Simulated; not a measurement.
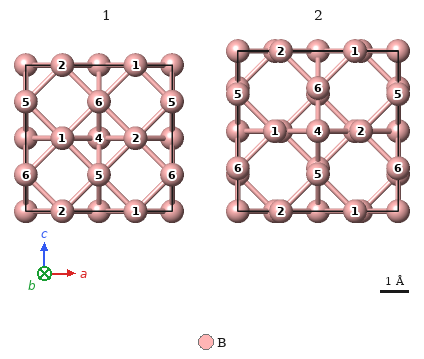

Two geometries of a crystal of B (a generated structure, set up in Fm-3m) (coarse preliminary run), drawn at one scale. One is the start of a relaxation, the other its converged end. A ball-and-stick model of the conventional cell (4 times the calculation's cell), seen along the b axis. Lengths and directions refer to the drawn axes.

Theory: DFT PBE, scalar-relativistic, plane waves, PAW. (plane-wave cutoff 420 eV; k-point mesh 6 × 6 × 6; occupations gaussian; smearing width 0.1 eV; no spin polarisation; cell and atoms relaxed; force threshold 0.04 eV/Å; at most 70 steps)

Question: Which of the two is the end point?

Answer: Structure 1 is the relaxed one. Over 3 accepted moves (4 points after the start) the energy falls by 360 meV per atom. Largest force component: 0.45 eV/Å at the start, 0.0012 eV/Å at the end. Pressure: −36.32 GPa at the start and −0.25 GPa at the end. At 1 point the geometry stayed and the basis and grid were re-selected for the new cell (energy shift of 1.1 meV per atom at most each time). The largest moves relative to the cell, 0.10 Å, are those of B atoms. The drawn cell changes as follows: a = b = c 5.918 → 5.398 Å (−8.8 %); the volume changes by −24.1 %. Some distances before and after: B–B 2.251 → 1.909 Å, B–B 1.933 → 1.909 Å. The space group (tolerance 0.01 Å) goes from Fm-3m (No. 225) to Pm-3m (No. 221).

Time and hardware: the PBE cell relaxation behind this (6 atoms in its input) took 2.5 s of wall time on one thread of Intel Xeon 6975P-C (Granite Rapids), with a peak memory of 0.32 GiB. The command was `dft run input.yaml --threads 1 --pin off --max-ram 2560MiB --backend cpu --events-out ev --progress --plain --runs-dir out`. The host was shared, so the time is rough. The program was a development build.
